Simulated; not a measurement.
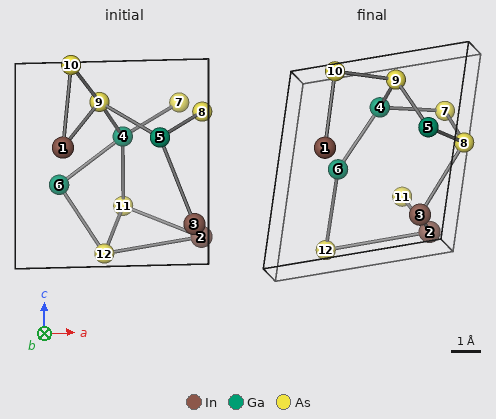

The structure of an amorphous cell of composition InGaAs₂ (coarse preliminary run) before (left) and after (right) a relaxation, at one scale.

The picture is a ball-and-stick view of the cell of the calculation, reduced to other axes, seen along the b axis. Lengths and directions refer to the drawn axes.

Case: atoms packed at random at 1.08 times the crystal's volume.

Level of theory: DFT r2SCAN, scalar-relativistic, plane waves, PAW.

Input
```yaml
crystal:
  lattice:
    - [6.738764, -0.087824, 0.028591]
    - [-0.087824, 7.164479, -0.249054]
    - [0.028591, -0.249054, 6.865579]
  atoms:
    - { symbol: In, position: [0.246724744, 0.4147932941, 0.136847303] }
    - { symbol: In, position: [0.9635278055, 0.8663917154, 0.7632073362] }
    - { symbol: In, position: [0.9273467139, 0.8035144768, 0.2564916212] }
    - { symbol: Ga, position: [0.5561831021, 0.3678619882, 0.6625067668] }
    - { symbol: Ga, position: [0.7488240901, 0.3768711416, 0.1410495177] }
    - { symbol: Ga, position: [0.2267346926, 0.5956194403, 0.6496711768] }
    - { symbol: As, position: [0.8484319314, 0.2088123975, 0.8399474868] }
    - { symbol: As, position: [0.9675578659, 0.2563547502, 0.3985679123] }
    - { symbol: As, position: [0.4356537095, 0.1965387719, 0.3583354658] }
    - { symbol: As, position: [0.2888869286, 0.0129661651, 0.0827569946] }
    - { symbol: As, position: [0.5584437781, 0.7060674132, 0.9830647571] }
    - { symbol: As, position: [0.4607432139, 0.9362327995, 0.6910663654] }
  symmetry: { detect: false }
basis:
  ecutwfc: 500
kpoints:
  mp_grid: { grid: [2, 2, 2], shift: [0.5, 0.5, 0.5] }
hamiltonian:
  xc: r2scan
scf:
  occupations: { method: gaussian, width: 0.1 }
  lower_state_search: "off"
output:
  forces: true
  stress: true
  eigenvalues: true
relax:
  adjacent_minimum: "off"
  f_tol: 0.04
  max_steps: 70
  cell: { stress_tol: 0.3 }
```

Run as
```bash
dft run input.yaml --threads 2 --pin off --max-ram 5120MiB --backend cpu --events-out ev --progress --plain --runs-dir out
```

### Summarise the run.

The run was cut off at its time limit before the relaxation converged, so the last structure is only a point on the way. The atom that moves furthest relative to the cell is As8 (1.56 Å roughly along [1 0 −3]). By element the largest moves are As 1.56 Å, Ga 1.08 Å, In 0.95 Å. Cell: a 6.739 → 6.297 Å (−6.6 %), b 6.870 → 7.149 Å (+4.1 %), c 7.169 → 6.953 Å (−3.0 %), α 85.9° → 92.4°, β 88.5° → 72.5°, γ 89.5° → 83.0°. Volume −10.8 %. Near-neighbour distances that change, for instance: As8–As9 3.201 → 5.039 Å, In2–Ga6 2.731 → 4.446 Å, In3–As9 4.423 → 2.901 Å, Ga4–As11 3.158 → 4.525 Å. New near contacts form, among them: Ga6–As8 (3.34 → 2.39 Å), In2–In3 (3.49 → 2.83 Å), In3–As8 (4.13 → 3.00 Å). Near contacts open, among them: In1–As9 (2.62 → 3.78 Å). Among the angles between lasting bonds that change: Ga4–As9–As10 173.6° → 108.1°, As8–In1–As11 158.0° → 106.7°, As8–Ga5–As11 147.5° → 98.5°. Over 17 geometry steps the energy falls by 492 meV per atom. The largest force component goes from 0.98 to 0.22 eV/Å. Pressure: −2.47 GPa at the start and 0.14 GPa at the end. Cost: 19 min on 2 threads of Intel(R) Xeon(R) Processor @ 2.50GHz (Skylake/Cascade Lake), on a shared host, peak memory 1.3 GiB.

Limits of the set-up: the periodic images lie only 6.7 Å apart, so the values are limited by the cell's size.
